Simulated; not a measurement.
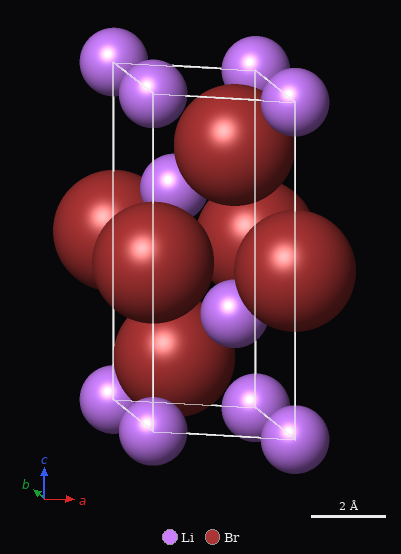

Space-filling representation of a periodic structure, projected slightly off an axis. The outline marks the conventional unit cell.

LiBr, space group R-3m (No. 166), a = 3.968 Å, b = 3.968 Å, c = 9.379 Å, α = 90.00°, β = 90.00°, γ = 120.00°. The cell started as a structure type filled with these elements by a generator (whether the compound takes this form wasn't checked). The cell was then strained or its atoms displaced on purpose. It went into a calculation with the program.

This one geometry was computed with an electronic-structure code (DFT, plane waves, PAW) at three levels of theory: HSE06, PBE and r2SCAN. It was relaxed with r2SCAN and then strained.

Q: How does the band gap change with the level of theory?

A: PBE: a gap of 4.69 eV, direct; r2SCAN: a gap of 5.56 eV, direct; HSE06: a gap of 5.89 eV, direct.

Q: Collect the results in a table.

A:
| level | cutoff (eV) | k-mesh of the run's cell | gap (eV) | pressure (GPa) |
| --- | --- | --- | --- | --- |
| HSE06 | 420 | 6×6×6 | 5.89 | -1.0 |
| PBE | 420 | 8×8×8 | 4.69 | -0.5 |
| r2SCAN | 500 | 8×8×8 | 5.56 | -0.9 |

Gaps are taken on the k-mesh, the band path or extra points of each run.

Wall-clock times with 2 atoms in the input: PBE single point, 0.78 s; r2SCAN single point, 1.7 s; HSE06 single point, 24 s. They ran on 4 threads (processor not recorded). Launch command: `dft run input.yaml --threads 4 --pin off --max-ram 3686MiB --backend cpu --events-out ev --progress --plain --runs-dir out`. Each time covers all that its run computed. The program was a development build.
